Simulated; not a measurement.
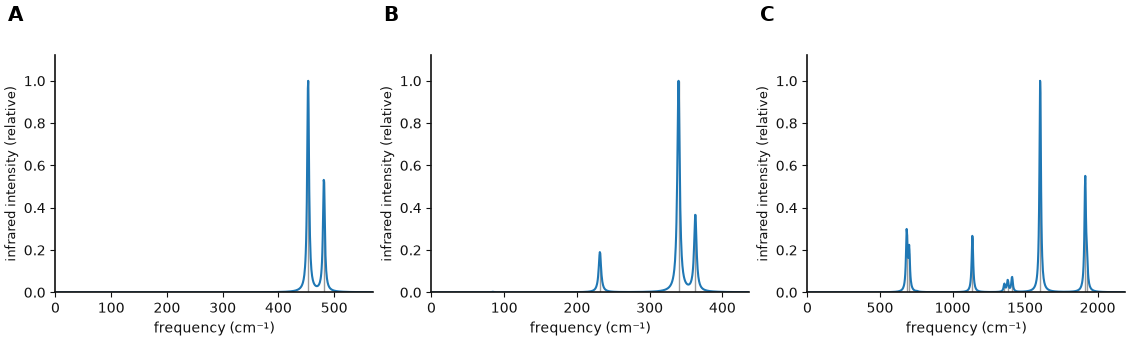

Each panel shows the infrared spectrum of the zone-centre phonons for one of these solids: Al₃GaAs₄, P-43m (No. 215), 23.6 Å³/atom; BeH₂, P1 (No. 1), 9.4 Å³/atom; NaH, P-6m2 (No. 187), 14.4 Å³/atom.

Computed with an electronic-structure code: infrared-active and silent optical phonons at the zone centre of an insulator with atoms at rest in the given cell, intensity summed over the level, zero macroscopic field, imaginary frequencies are negative; PAW. Level: PBE, no spin polarisation.

### Match the panels to the solids.

A is NaH (strongest line at 453.2, highest clear line at 481.5 cm⁻¹); B is Al₃GaAs₄ (strongest line at 339.7, highest clear line at 362.8 cm⁻¹); C is BeH₂ (strongest line at 1604.2, highest clear line at 1926.3 cm⁻¹).

For Al₃GaAs₄, limits of the calculation: response not fully shown to be converged on the k mesh.

Time and hardware: 3 timed runs behind this (PBE phonon) took 69 s to 7.8 min of wall time each, on 1 to 4 threads of various Arm Neoverse and Intel Xeon processors. The hosts were shared with other jobs. The program was a development build.
